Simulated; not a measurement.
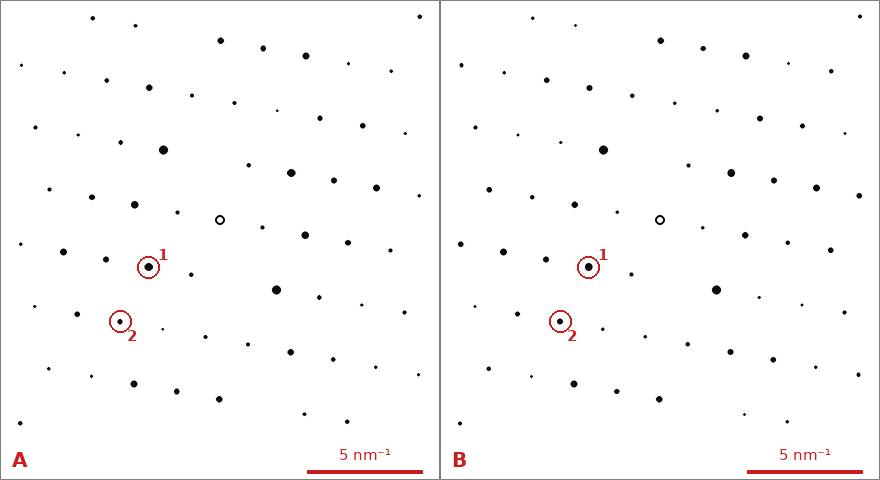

Kinematic electron diffraction patterns (120 kV, B = 0.5 Å², same scale) along [111] of the run's own cell, for the start and the end of one relaxation of ZrSbRh with DFT, PAW plane waves, pbe+U. k mesh 4×6×3. The start is a generated model structure, and the relaxation ends in the nearest stationary point of its symmetry, not necessarily the ground state. Spot 1 is -1 -1 2 and spot 2 is -1 -2 3 in both.

Start structure:

```
CELL_PARAMETERS angstrom
7.00318 0.00000 0.00000
0.00000 4.18123 0.00000
0.00000 0.00000 8.06206
ATOMIC_POSITIONS crystal
Rh 0.14473 0.25000 0.06331
Rh 0.35527 0.75000 0.56331
Rh 0.64473 0.25000 0.43669
Rh 0.85527 0.75000 0.93669
Zr 0.02709 0.25000 0.68275
Zr 0.47291 0.75000 0.18275
Zr 0.52709 0.25000 0.81725
Zr 0.97291 0.75000 0.31725
Sb 0.25502 0.25000 0.37860
Sb 0.24498 0.75000 0.87860
Sb 0.75502 0.25000 0.12140
Sb 0.74498 0.75000 0.62140
```

> Which pattern belongs to the start structure, and which to the relaxed one?

B is the start: its cell gives d(1) = 2.681 Å, d(2) = 1.606 Å and an angle of 12.1°. The spot positions hardly differ, so the intensities decide: those computed from the start structure match B, and A is the relaxed structure.

> Name reflections whose intensity changes strongly on relaxation.

4 0 -4 goes from 12 to 2.5 % of the strongest spot; 3 0 -3 goes from 4.2 to 16 % of the strongest spot; 1 2 -3 goes from 16 to 9.4 % of the strongest spot.

> Summarise the relaxation behind the change.

The cell was held fixed; with the mean shift removed, the atoms moved by up to 0.14 Å relative to the cell; the space group stayed Pnma (No. 62); the free energy fell by 22 meV an atom.

The run behind this (12 atoms in its input) took 2.4 min of wall time on 2 threads of Intel Xeon 6975P-C (Granite Rapids), with a peak memory of 1.2 GiB. Launch command: `dft run input.yaml --threads 2 --pin off --max-ram 3584MiB --backend cpu --events-out ev --progress --plain --runs-dir out`. The host was shared, so the time is rough. The program was a development build.
